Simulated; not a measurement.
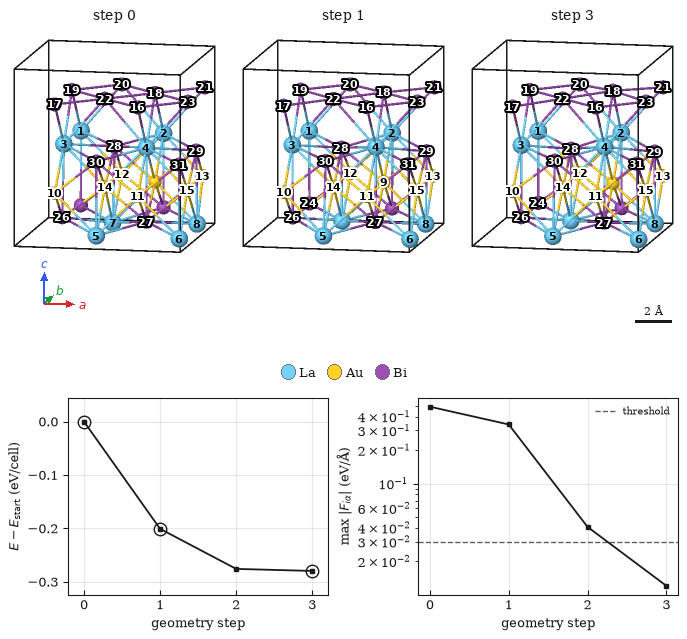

Frames of a relaxation of a defect cell of composition La₈Bi₁₆Au₇, marked on the history of the run. Style: ball-and-stick. Shown: the cell of the calculation (origin shifted), slightly off an axis.

Atoms near the defect were shaken at random by about 0.05 Å in each direction, so part of the fall in energy undoes that.

Computed with an electronic-structure code, DFT PBE, scalar-relativistic, plane waves, PAW.

Input file:
```yaml
crystal:
  lattice:
    - [0.0, -9.5040711348, 0.0]
    - [-9.5040711348, 0.0, 0.0]
    - [0.0, 0.0, -10.0761146004]
  atoms:
    - { symbol: La, position: [0.0022386599, 0.2558607655, 0.7289385647] }
    - { symbol: La, position: [0.5, 0.25, 0.7326689094] }
    - { symbol: La, position: [0.0036227369, 0.7482729797, 0.7367684111] }
    - { symbol: La, position: [0.5, 0.75, 0.7326689094] }
    - { symbol: La, position: [0.25, 0.5, 0.2673310906] }
    - { symbol: La, position: [0.75, 0.5, 0.2673310906] }
    - { symbol: La, position: [0.2476804768, 0.9904344734, 0.261693848] }
    - { symbol: La, position: [0.7528179244, 1.0040644448, 0.2686896822] }
    - { symbol: Au, position: [0.5, 0.0, 0.5] }
    - { symbol: Au, position: [0.0, 0.5, 0.5] }
    - { symbol: Au, position: [0.5, 0.5, 0.5] }
    - { symbol: Au, position: [0.2517276676, 0.2534645496, 0.496044806] }
    - { symbol: Au, position: [0.7352909197, 0.2518499476, 0.5000705997] }
    - { symbol: Au, position: [0.249549468, 0.7513170822, 0.5021845939] }
    - { symbol: Au, position: [0.7474424292, 0.7436013836, 0.501609498] }
    - { symbol: Bi, position: [0.5, 0.5, 1.0] }
    - { symbol: Bi, position: [1.0, 0.5, 1.0] }
    - { symbol: Bi, position: [0.5, 1.0, 1.0] }
    - { symbol: Bi, position: [1.0, 1.0, 1.0] }
    - { symbol: Bi, position: [0.25, 0.25, 1.0] }
    - { symbol: Bi, position: [0.75, 0.25, 1.0] }
    - { symbol: Bi, position: [0.25, 0.75, 1.0] }
    - { symbol: Bi, position: [0.75, 0.75, 1.0] }
    - { symbol: Bi, position: [0.0031107273, 0.2457362249, 0.3098651507] }
    - { symbol: Bi, position: [0.5, 0.25, 0.3144446895] }
    - { symbol: Bi, position: [-0.0071772599, 0.7531182435, 0.3221840123] }
    - { symbol: Bi, position: [0.5, 0.75, 0.3144446895] }
    - { symbol: Bi, position: [0.2574261674, -0.0055782174, 0.6920781498] }
    - { symbol: Bi, position: [0.7476394461, 0.0027725837, 0.6831033836] }
    - { symbol: Bi, position: [0.25, 0.5, 0.6855553105] }
    - { symbol: Bi, position: [0.75, 0.5, 0.6855553105] }
basis:
  ecutwfc: 420
  xc_grid: 2
kpoints:
  mp_grid: { grid: [2, 2, 2], shift: [0.5, 0.5, 0.5] }
hamiltonian:
  xc: pbe
scf:
  occupations: { method: gaussian, width: 0.05 }
output:
  forces: true
  stress: false
  eigenvalues: true
  write_density: true
  write_potential: true
  elf: true
  volumetric_format: npy
relax:
  adjacent_minimum: "off"
  f_tol: 0.03
  max_steps: 40
```

Launched with:
```bash
dft run input.yaml --threads 8 --pin off --max-ram 14336MiB --backend cpu --events-out ev --progress --plain --runs-dir out
```

Question: What happens along the run?

Answer: After 3 geometry steps the energy has fallen by 0.279 eV per cell of the calculation. Largest force component: 0.49 eV/Å at the start, 0.012 eV/Å at the end. The largest move is that of Bi28, 0.18 Å roughly along [−1 1 −2]. Largest moves by element: Bi 0.18 Å, La 0.13 Å, Au 0.13 Å. The cell stays as it was. Some distances before and after: La7–Bi28 4.338 → 4.088 Å, Au13–Bi24 3.187 → 2.979 Å, Au12–Bi28 3.157 → 2.977 Å, Au13–Bi25 2.915 → 3.053 Å. The run took 2.3 min on 8 threads of Arm Neoverse V2 (shared host), peak memory 4.6 GiB. From step 0 to 1: Bi28 moves most (0.19 Å), energy −0.201 eV per cell of the calculation. From step 1 to 3: Bi18 moves most (0.09 Å), energy −78.8 meV per cell of the calculation.

```csv
step,"E − E(0), meV/atom","largest force component, eV/Å"
0,0.00,0.4903
1,-6.47,0.3396
2,-8.89,0.0408
3,-9.02,0.0120
```
